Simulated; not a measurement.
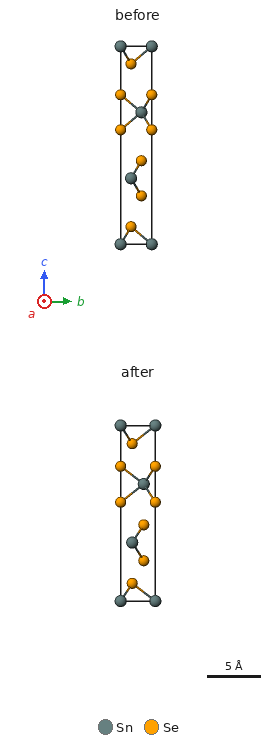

The structure of crystalline SnSe2 (built on the 3R (MoS2) bulk type) before (top) and after (bottom) a relaxation, at one scale.

Style: ball-and-stick. Shown: the conventional cell (3 times the calculation's cell), along the a axis. Lengths and directions refer to the drawn axes.

Theory: DFT, PBEsol, plane waves, PAW.

Input file:
```yaml
crystal:
  lattice:
    - [1.723696705, 0.9951767566, 6.33595892]
    - [-1.723696705, 0.9951767566, 6.33595892]
    - [0.0, -1.9903535133, 6.33595892]
  atoms:
    - { symbol: Sn, position: [0.0, 0.0, 0.0] }
    - { symbol: Se, position: [0.4218744935, 0.4218744935, 0.4218744935] }
    - { symbol: Se, position: [0.2447921732, 0.2447921732, 0.2447921732] }
kpoints:
  mp_grid: { grid: [8, 8, 8] }
hamiltonian:
  xc: pbesol
scf:
  occupations: { method: fermi_dirac, width: 0.03 }
relax:
  f_tol: 0.01
  cell: {}
  max_steps: 120
```

Command:
```bash
dft run input.yaml --threads 2 --pin off --max-ram 20275MiB --backend cpu --events-out ev --progress --plain --runs-dir out
```

Question: Describe what moved and what it gained.

Answer: The largest move relative to the cell is that of Se2, 0.24 Å along −c. Largest moves by element: Se 0.24 Å, Sn 0.02 Å. Cell: a = b 3.447 → 3.844 Å (+11.5 %), c 19.008 → 16.864 Å (−11.3 %). Volume +10.3 %. Near-neighbour distances that change, for instance: Se2–Se3 3.575 → 3.106 Å, Sn1–Se2 2.607 → 2.826 Å, Sn1–Se3 2.607 → 2.795 Å. Bond angles that change, for instance: Se2–Sn1–Se3 80.4° → 75.7°, Se3–Sn1–Se3 82.8° → 86.9°, Sn1–Se3–Sn1 82.8° → 86.9°. The space group stays R3m (No. 160). The energy falls by 263 meV per atom in 7 accepted moves (8 points after the start). Largest force component: 1.5 eV/Å at the start, 0.0023 eV/Å at the end. The pressure goes from 16.53 to 0.01 GPa. The SCF was repeated once at an unchanged geometry on a basis and grid sized afresh for the cell, which shifted the energy by 1.1 meV per atom at most.

Timing: the PBEsol relaxation behind this (3 atoms in its input) took 31 s of wall time on 2 threads of AMD EPYC 7R13 (Zen 3), with a peak memory of 0.63 GiB. The host was shared, and the program was a development build.
